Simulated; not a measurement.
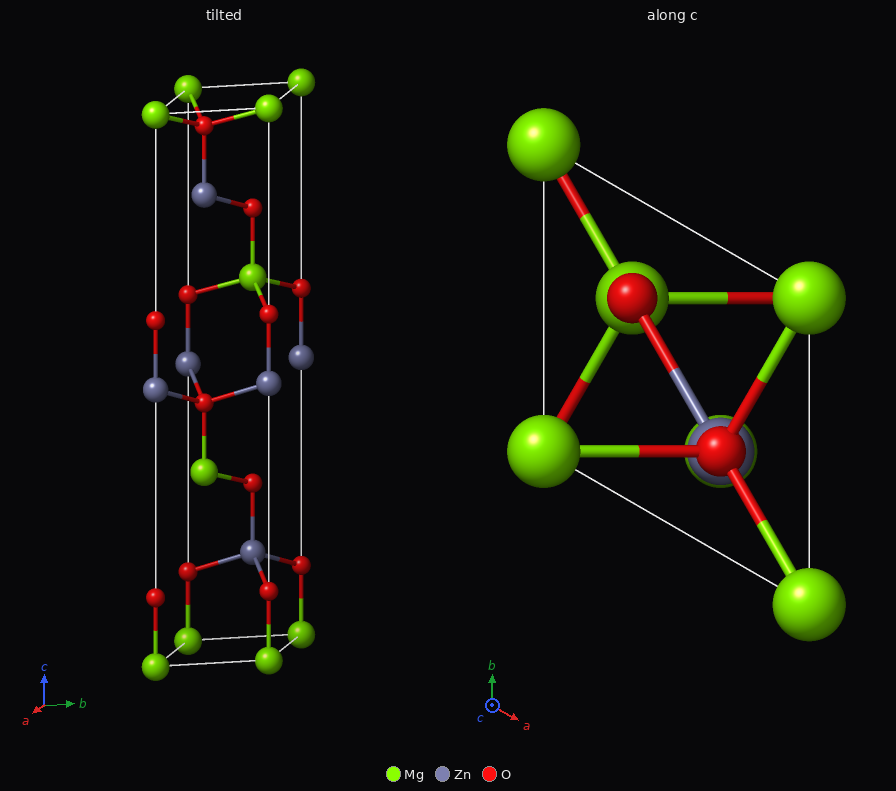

Shown here is a ball-and-stick view of the crystal, taken slightly off an axis and along the c axis. Thin lines show the conventional unit cell, with boundary atoms drawn in all their periodic places.

MgZnO2, space group R3m (No. 160), a = 3.228 Å, b = 3.228 Å, c = 15.709 Å, α = 90.00°, β = 90.00°, γ = 120.00°. Origin of the cell: a structure type filled with these elements by a generator (whether the compound takes this form wasn't checked). Earlier steps of the study may have refined or changed the cell and positions. It was run through an electronic-structure code as a DFT input.

This one geometry was computed with an electronic-structure code (DFT, plane waves, PAW) at four levels of theory: HSE06, PBE, r2SCAN and PBE0. It was relaxed beforehand with r2SCAN.

> Which level gives the highest pressure at this volume, and what does that say about its equilibrium volume?

Highest: PBE (4.9 GPa), which points to the largest equilibrium volume. Lowest, with the smallest volume: r2SCAN (0.0 GPa). Levels within 0.5 GPa of each other can't be told apart.

> How does the band gap change with the level of theory?

PBE: a gap of 1.72 eV, direct; r2SCAN: a gap of 2.22 eV, direct; HSE06: a gap of 3.41 eV, direct; PBE0: a gap of 4.11 eV, direct.

> Collect the results in a table.

| level | cutoff (eV) | k-mesh of the run's cell | gap (eV) | pressure (GPa) |
| --- | --- | --- | --- | --- |
| HSE06 | 420 | 6×6×6 | 3.41 | 0.8 |
| PBE | 420 | 10×10×10 | 1.72 | 4.9 |
| r2SCAN | 500 | 10×10×10 | 2.22 | 0.0 |
| PBE0 | 420 | 6×6×6 | 4.11 | 0.7 |

Gaps are taken on the k-mesh, the band path or extra points of each run.

Wall-clock times with 4 atoms in the input: PBE band structure, 7.8 s; r2SCAN single point, 19 s; PBE0 single point, 1.8 min; HSE06 single point, 1.9 min. They ran on 2 threads of Arm Neoverse V2. Launch command: `dft run input.yaml --threads 2 --pin off --max-ram 2211MiB --backend cpu --events-out ev --progress --plain --runs-dir out`. The times give a sense of scale, and aren't a controlled comparison. The hosts were shared, and the program was a development build.
